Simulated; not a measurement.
## Single-point calculation, with input and output: GaN

GaN (Fm-3m, 2 atoms in the cell), computed with DFT, PBE, PAW with the program's default frozen-core files, scalar-relativistic, no spin polarisation.

Its volume is 0.55 times that of the source entry. It belongs to a series of runs on one base structure; here: volume scaled by 0.55, PAW files, ecut 600. Figures and captions count atoms from 1; the log counts them from 0 in places.

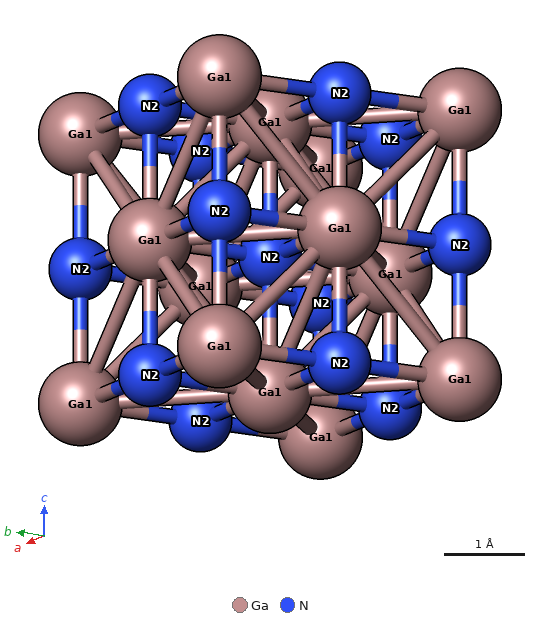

Fig. 1: The structure (ball-and-stick view of the cell 4 times as large as that of the calculation, set on its symmetry axes, seen at an oblique angle; atoms are numbered from 1 in the order of the input).

Key numbers

```tsv
quantity	value
outcome	converged
space group (tolerance 0.01 Å)	Fm-3m (225)
electrons treated	18
free energy	−4159.4412 eV
Fermi energy	29.509 eV
gap on the k-point mesh	5.26 eV
pressure	469.61 GPa
largest force (length of the vector)	under 0.001 eV/Å
hardware	1 thread of Arm Neoverse V1, 24 GiB of memory available, shared host
wall time	4.1 s
peak memory	0.3 GiB
```

Notes

The cell is under a pressure of 470 GPa at this level, so it is not at its volume of zero pressure.

Input
```yaml
crystal:
  lattice:
    - [0.0, 1.7486982478, 1.7486982478]
    - [1.7486982478, 0.0, 1.7486982478]
    - [1.7486982478, 1.7486982478, 0.0]
  atoms:
    - { symbol: Ga, position: [0.0, 0.0, 0.0] }
    - { symbol: "N", position: [0.5, 0.5, 0.5] }
kpoints:
  mp_grid: { grid: [15, 15, 15] }
scf:
  occupations: { method: fermi_dirac, width: 0.1 }
hamiltonian:
  xc: pbe
  pseudopotentials: { kind: paw }
output:
  forces: true
  stress: true
  eigenvalues: true
  write_density: true
  write_potential: true
  elf: true
  volumetric_format: npy
basis:
  ecutwfc: 600
```

Launched with:
```bash
dft run input.yaml --threads 1 --pin off --max-ram 2048MiB --backend cpu --events-out ev --progress --plain --runs-dir out
```

The program's output
```
Engine: dft, aarch64-unknown-linux-gnu
Pseudopotentials: kind: paw
Pseudopotential: Ga, paw, valence charge 13, recommended cutoff 420 eV (normal), Ga.paw
Pseudopotential: N, paw, valence charge 5, recommended cutoff 420 eV (normal), N.paw
Functional definition: PBE
  parameter kappa = 0.804
  parameter beta = 0.06672455060314922
  exchange = pbe_x(kappa = kappa, mu = beta*pi^2/3)
  correlation = pbe_c(beta = beta)
Crystal: 2 atoms, lattice volume = 10.695 Å³
Basis set: ecut = 600 eV, 339 PW (Γ), exchange–correlation on 40×40×40 points (8 copies of the dense FFT grid, shifted against one another)
Bands: 13, of which v1, the nominal top of the filled ones, is band 9 counted from 1 (8 counted from 0)
Symmetry: 48 space group operations
Space group: Fm-3m (ITA 225), of the structure as read, at distance tolerance 2.2e-5 Å
k-points: 120 of 3375
Non-local potential: Ga, projectors of the file, l = 0: 2, l = 1: 2, l = 2: 3, l = 3: 1
Non-local potential: N, projectors of the file, l = 0: 2, l = 1: 2, l = 2: 1
PAW form: soft (Blöchl's): semilocal exchange-correlation on the pseudo side does not see the compensation charge
PAW one-centre angular grid: Ga, 590 points (default); XC on 64 Gauss nodes
PAW one-centre angular grid: N, 110 points (default); XC on 64 Gauss nodes
Initial density: superposition of atomic densities (neutral atoms: chi_scale 0, normalization atom), corrected by the library's trained network
Initial wavefunctions: pseudopotential atomic-orbital guess
Functional: x = pbe(κ = 0.804, μ = 0.2195149727645171), c = pbe(β = 0.06672455060314922)
SCF iter   1: F=—  HF=-4164.628671 eV  |F-HF|=—  |Δ(HF+E_count)|=         —  Δρ=5.70e-1  dr2=1.94e1  ethr=1.77e-3  ⟨swp⟩=5.1  Hψ=9973  notcnv=0
preconditioner: auto → none  [insulator: Δε(μ)=2.209 eV  Ē_g=28.336 eV  σ=0.100 eV  W_gap=1.00  n_scr=0 (ndim 8)  ℏωp=48.2 eV  f_vac=0.021  D(μ)=0.00/eV (n_scr^D=0)  ε∞_Penn≈3.9]
SCF iter   2: F=—  HF=-4159.188693 eV  |F-HF|=—  |Δ(HF+E_count)|=    5.44e0  Δρ=2.03e-1  dr2=9.46e-1  ethr=1.77e-3  ⟨swp⟩=5.2  Hψ=5907  notcnv=0
SCF iter   3: F=—  HF=-4159.331000 eV  |F-HF|=—  |Δ(HF+E_count)|=   1.42e-1  Δρ=7.54e-2  dr2=1.11e-1  ethr=1.77e-3  ⟨swp⟩=3.0  Hψ=3881  notcnv=0
SCF iter   4: F=—  HF=-4159.463019 eV  |F-HF|=—  |Δ(HF+E_count)|=   1.32e-1  Δρ=2.99e-2  dr2=3.57e-2  ethr=6.15e-4  ⟨swp⟩=3.1  Hψ=3522  notcnv=0
SCF iter   5: F=—  HF=-4159.441182 eV  |F-HF|=—  |Δ(HF+E_count)|=   2.18e-2  Δρ=1.58e-3  dr2=6.88e-5  ethr=1.98e-4  ⟨swp⟩=2.5  Hψ=3479  notcnv=0
SCF iter   6: F=—  HF=-4159.441176 eV  |F-HF|=—  |Δ(HF+E_count)|=   5.22e-6  Δρ=4.23e-4  dr2=1.24e-5  ethr=3.82e-7  ⟨swp⟩=2.0  Hψ=2780  notcnv=0
SCF iter   7: F=-4159.441173 eV  HF=-4159.441173 eV  |F-HF|=6.36e-9  |Δ(HF+E_count)|=   3.72e-6  Δρ=2.56e-5  dr2=2.94e-8  ethr=5.56e-10  ⟨swp⟩=9.7  Hψ=14374  notcnv=0
SCF 1 converged in 7 iterations: F = -4159.441173 eV  dr2 = 2.94e-8
  Residual-converged pass: ⟨swp⟩=1.0  Hψ=2041  notcnv=0  max |occ|·‖R‖ = 7.0e-9 eV (tolerance 1.0e-8 eV)  dr2=2.94e-8  dr2_onsite=1.60e-8  max |Δocc| = 5.3e-21
  greatest PAW one-centre occupation: 0.999 electrons in one spin orbital (limit 2), on the Ga atom at site 0 (counted from 0), in its partial waves of l = 2
SCF converged after 7 iterations
Free energy (F): -4159.441173 eV
Harris-Foulkes:  -4159.441173 eV  (|F-HF|=6.36e-9)
Internal energy: -4159.441173 eV  (E = F + TS)
E sigma→0 (E₀):  -4159.441173 eV
Fermi energy:    29.509407 eV
--- Per-component energies (eV) ---
  E_band       = 256.672278
  E_kinetic    = 285.266028
  E_local      = -1163.161513  (includes V_loc(G=0)·N_el)
  E_nonlocal   = 487.039862
  E_hartree    = 619.865939
  E_xc         = -140.490990
  E_vxc        = -149.704877  (∫ρ·V_xc dr)
  E_paw        = -2125.255089  (= ΣΔE_a)
  E_vpaw       = -442.502533  (= ΣTr[D̂ρ^β])
  E_aug_tail   = 0.000023  (compensation charges beyond the density's cutoff)
  E_ewald      = -2122.705434
  E_smearing   = -0.000000  (= −TS)
  E_closure    = 0.000000  (closes the sum)
  Σ components = -4159.441173   (vs F -4159.441173, Δ=0.00e0)
--- Forces (eV/Å), atoms counted from 1 ---
  atom   1  Ga    -0.00000000     0.00000000     0.00000000
  atom   2  N      0.00000000    -0.00000000     0.00000000
  max |Σ_I F_I| component: 7.13e-30 eV/Å
--- Stress (GPa, compression-positive) ---
      469.607189      -0.000000       0.000000
       -0.000000     469.607189      -0.000000
        0.000000       0.000000     469.607189
  P = ⅓ Tr σ = 469.6072 GPa (4696.072 kbar)
--- Band table (eV; the first three rows and the last of 120) ---
  k-point 0: bands = ["1.7197", "11.3954", "11.3954", "11.3954", "11.7947", "11.7947", "24.9010", "24.9010", "24.9010", "37.3219", "43.9281", "44.8516", "44.8516"]
  k-point 1: bands = ["1.8638", "11.3608", "11.4127", "11.4127", "11.7518", "11.7518", "24.4575", "24.9782", "24.9782", "37.5836", "42.1219", "44.8711", "44.8711"]
  k-point 2: bands = ["2.2919", "11.2576", "11.3988", "11.3988", "11.6979", "11.6979", "23.2729", "25.1956", "25.1956", "37.9496", "40.5968", "44.6627", "44.6627"]
  k-point 119: bands = ["6.8454", "10.7392", "10.9327", "11.1133", "12.5308", "16.1518", "17.2333", "18.0319", "20.6289", "37.3115", "39.7379", "40.7385", "43.4988"]
```

File rho_z.tsv
```
# z_ang	rho[e/angstrom^3]
# format = dft-planar-average/11
# lattice	0.000000000	1.748698248	1.748698248
# lattice	1.748698248	0.000000000	1.748698248
# lattice	1.748698248	1.748698248	0.000000000
# sites	2
# site	31	0.000000000	0.000000000	0.000000000
# site	7	1.748698248	1.748698248	1.748698248
0.000000	3.442789e0
0.123652	3.155155e0
0.247303	2.476285e0
0.370955	1.776592e0
0.494607	1.308050e0
0.618258	1.105846e0
0.741910	1.082689e0
0.865561	1.136880e0
0.989213	1.199768e0
1.112865	1.240794e0
1.236516	1.254159e0
1.360168	1.240794e0
1.483820	1.199768e0
1.607471	1.136880e0
1.731123	1.082689e0
1.854775	1.105846e0
1.978426	1.308050e0
2.102078	1.776592e0
2.225730	2.476285e0
2.349381	3.155155e0
```

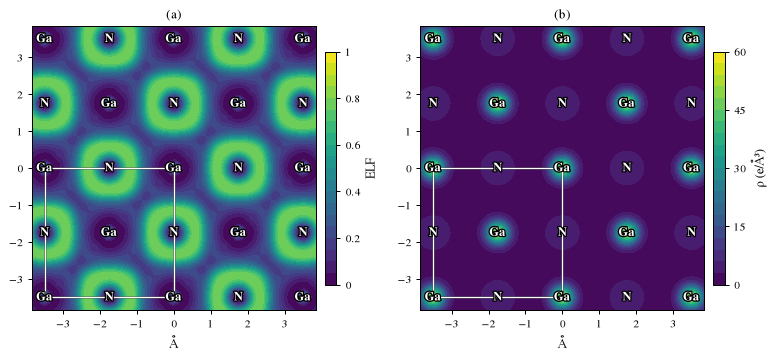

Fig. 2: (a) electron localisation function; (b) valence charge density (pseudo) on the (001) plane of the conventional cell. The section cuts through Ga and N sites. Ga–N (1.75 Å): the density is about 1.1 e/Å³ at the midpoint; the ELF is about 0.40 at the midpoint. Ga–Ga (2.47 Å): ρ is about 0.44 e/Å³ halfway; the ELF is about 0.20 at the midpoint. Away from the nuclei the density in this plane falls to 0.44 e/Å³ at its lowest. The plotted fields are those of the smooth pseudo-waves, so they aren't physical inside the PAW spheres.
